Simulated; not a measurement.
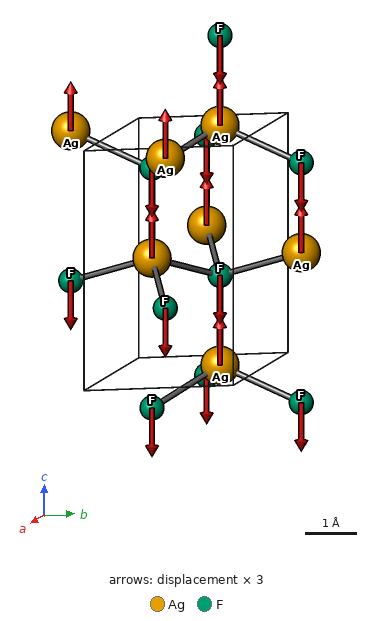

This is a relaxation of crystalline AgF (built on the wurtzite type). The starting structure is drawn; red arrows show the displacements (the part carried along by the change of the cell is left out), magnified 3 times.

A ball-and-stick model of the cell of the calculation, seen slightly off an axis.

Level of theory: DFT, PBEsol, plane waves, PAW.

Input
```yaml
crystal:
  lattice:
    - [2.9973589486, 0.0, 0.0]
    - [-1.4986794743, 2.5957889937, 0.0]
    - [0.0, 0.0, 4.894687163]
  atoms:
    - { symbol: Ag, position: [0.3333333333, 0.6666666667, 0.0] }
    - { symbol: Ag, position: [0.6666666667, 0.3333333333, 0.5] }
    - { symbol: F, position: [0.3333333333, 0.6666666667, 0.375] }
    - { symbol: F, position: [0.6666666667, 0.3333333333, 0.875] }
kpoints:
  mp_grid: { grid: [9, 9, 4] }
hamiltonian:
  xc: pbesol
scf:
  occupations: { method: fermi_dirac, width: 0.03 }
relax:
  f_tol: 0.01
  cell: {}
  max_steps: 120
```

Run as
```bash
dft run input.yaml --threads 2 --pin off --max-ram 2211MiB --backend cpu --events-out ev --progress --plain --runs-dir out
```

What happened in the run?

Answer. After 22 accepted moves (26 points after the start) the energy has fallen by 11.466 eV per cell of the calculation. Largest force component: 0.081 eV/Å at the start, 0.00041 eV/Å at the end. The pressure goes from 187.27 to 0.00 GPa. At 4 points the geometry stayed and the basis and grid were re-selected for the new cell (energy shift of 1.066 eV per cell of the calculation at most each time). The largest moves relative to the cell, 0.34 Å, are those of Ag1, Ag2, F3 and F4. Ag1 goes along +c. By element the largest moves are Ag 0.34 Å, F 0.34 Å. The volume changes by +54.7 %, with a = b 2.997 → 3.016 Å (+0.6 %), c 4.895 → 7.478 Å (+52.8 %). Among the contacts that change: Ag1–F4 1.836 → 2.375 Å, Ag1–F3 1.836 → 2.125 Å. Among the angles between lasting bonds that change: F4–Ag1–F4 109.5° → 78.9°, Ag2–F3–Ag2 109.5° → 78.9°, F3–Ag1–F4 109.5° → 132.8°. The space group stays P6_3mc (No. 186). Cost: 2.3 min on 2 threads of AMD EPYC 7R43 64-Core Processor (Zen 3) (shared host), peak memory 0.42 GiB.
